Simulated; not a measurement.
# Ti$_{4}$Al$_{11}$Zn: what the fields show

```cif
data_structure
_symmetry_space_group_name_H-M 'P 1'
_symmetry_Int_Tables_number 1
_cell_length_a 6.8423
_cell_length_b 6.8539
_cell_length_c 6.9124
_cell_angle_alpha 110.138
_cell_angle_beta 110.610
_cell_angle_gamma 107.201
_cell_volume 250.77
loop_
_atom_site_label
_atom_site_type_symbol
_atom_site_fract_x
_atom_site_fract_y
_atom_site_fract_z
_atom_site_occupancy
Al1 Al 0.75298 0.75159 0.50460 1
Al2 Al 0.49654 0.49489 0.99541 1
Al3 Al 0.74092 0.24208 0.99689 1
Al4 Al 0.25484 0.49436 0.25373 1
Al5 Al 0.48752 0.99505 0.50010 1
Al6 Al 0.74452 0.49898 0.74818 1
Al7 Al 0.99829 0.25866 0.74876 1
Al8 Al 0.00272 0.99825 0.99889 1
Al9 Al 0.25481 0.75959 0.99988 1
Al10 Al 0.75931 0.99798 0.25457 1
Al11 Al 0.00808 0.50997 0.50292 1
Ti1 Ti 0.23846 0.00925 0.74777 1
Ti2 Ti 0.99556 0.73511 0.24123 1
Ti3 Ti 0.51089 0.24891 0.25383 1
Ti4 Ti 0.50081 0.75579 0.75551 1
Zn1 Zn 0.25252 0.24866 0.49898 1
```

Space group P1; a generated structure, not necessarily the stable one; computed without spin polarisation.

All numbers below come from an electronic-structure code, DFT PBEsol, scalar-relativistic, plane waves, PAW.

The density is the valence pseudo-density of a PAW calculation; it isn't the true density close to the nuclei.

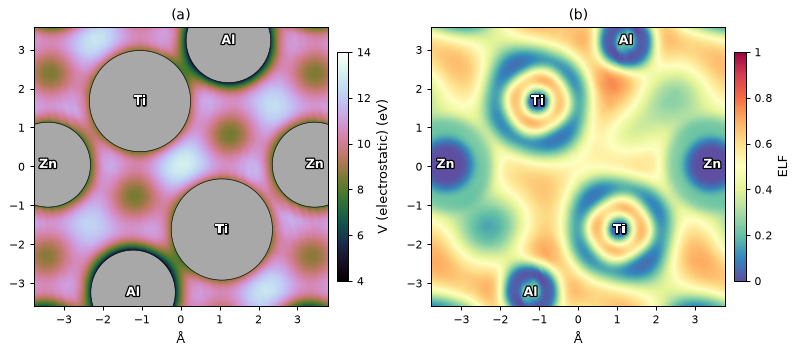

Figure 1. (a) electrostatic potential energy of an electron; (b) electron localisation function on the (101̄) plane of the conventional cell. Grey discs cover the atomic cores in the potential map.

### Read the bonding off the picture.

- The section cuts through Al, Ti and Zn sites.
- Ti–Al (2.76 Å): the ELF is about 0.35 at the midpoint.
- The features right at Ti lie inside the PAW spheres, where the map follows smoothed inner orbitals and isn't to be read closely.
- Outside the cores the potential energy rises away from the atoms and is highest about 1.9 Å from the nearest atoms; its zero is arbitrary.

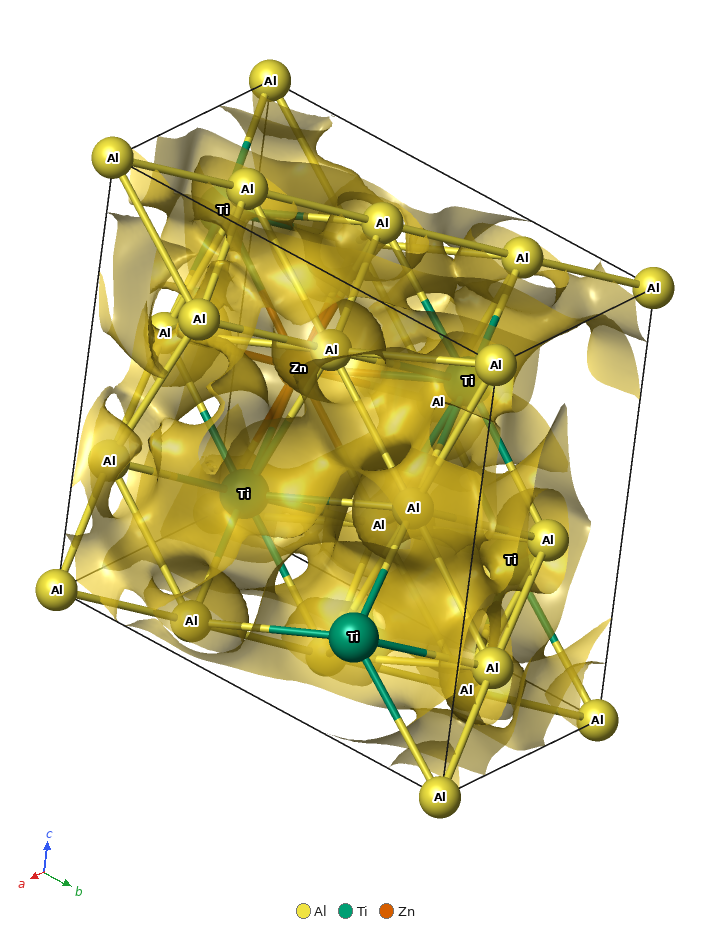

Figure 2. Isosurface of the ELF at 0.55 (yellow), seen slightly off an axis. Only the valence region is drawn (cores and ρ < 0.01 e/Å³ removed). Sticks mark near contacts.

### What do the ELF domains correspond to?

The surface consists of one network that runs through the whole crystal, counted in one cell of 16 atoms. Regions shared between cells count once.


Al–Zn (2.69 Å): the ELF peaks at about 0.60 between the atoms. Ti–Al (2.70 Å): the ELF is about 0.45 at the midpoint.

### Metal or insulator at this level of theory?

It has no gap at the Fermi level in this calculation.

Cost: the PBEsol single point behind this (16 atoms in its input) took 37 s on 4 threads of Intel Xeon 6975P-C (Granite Rapids), with a peak memory of 1.5 GiB. Command: `dft run input.yaml --threads 4 --pin off --max-ram 9216MiB --backend cpu --events-out ev --progress --plain --runs-dir out`. The host was shared, and the program was a development build.
